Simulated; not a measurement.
System: zincblende CdS, space group F-43m (No. 216), 2 atoms in the primitive cell; at the first point, cubic a = 5.824 Å, relaxed at zero pressure beforehand. The cell is squeezed uniformly and kept in this structure, whether or not it stays the stable one. Level of theory: PBEsol, all-electron LAPW, no spin polarisation, no spin-orbit coupling, 11×11×11 k mesh.

> How will the gap change from 0 GPa to 301 GPa?

The gap first widens from 1.01 eV to 1.63 eV at 101 GPa, then narrows to 1.26 eV at 301 GPa.

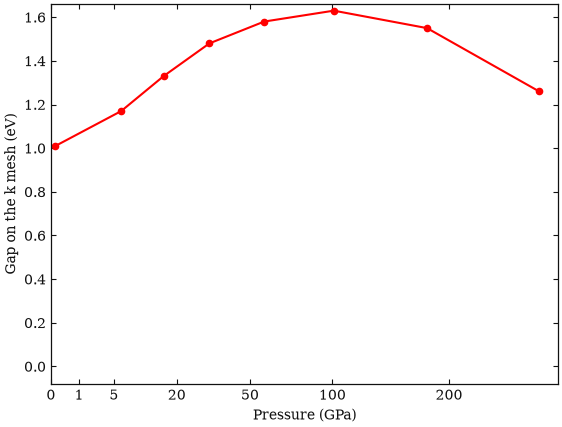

Smallest gap on the k mesh (the pressure axis goes as the square root).

| pressure | gap (eV) | V/V0 |
| --- | --- | --- |
| 0 GPa | 1.01 | 1.00 |
| 6 GPa | 1.17 | 0.92 |
| 16 GPa | 1.33 | 0.84 |
| 32 GPa | 1.48 | 0.76 |
| 57 GPa | 1.58 | 0.68 |
| 101 GPa | 1.63 | 0.60 |
| 179 GPa | 1.55 | 0.52 |
| 301 GPa | 1.26 | 0.45 |

LDA, GGA and most meta-GGA functionals understate gaps. The usual form of CdS is wurtzite, though both occur. A mesh with an odd division misses points of the zone boundary, where band edges can lie.

Run times: 8 timed runs behind this (inputs of 2 atoms) took 24 to 44 s of wall time each (median 34 s), on one thread of Arm Neoverse V1. Launch command: `dft run input.yaml --threads 1 --pin off --max-ram 2048MiB --backend cpu --events-out ev --progress --plain --runs-dir out`. The hosts were shared with other jobs. The program was a development build.
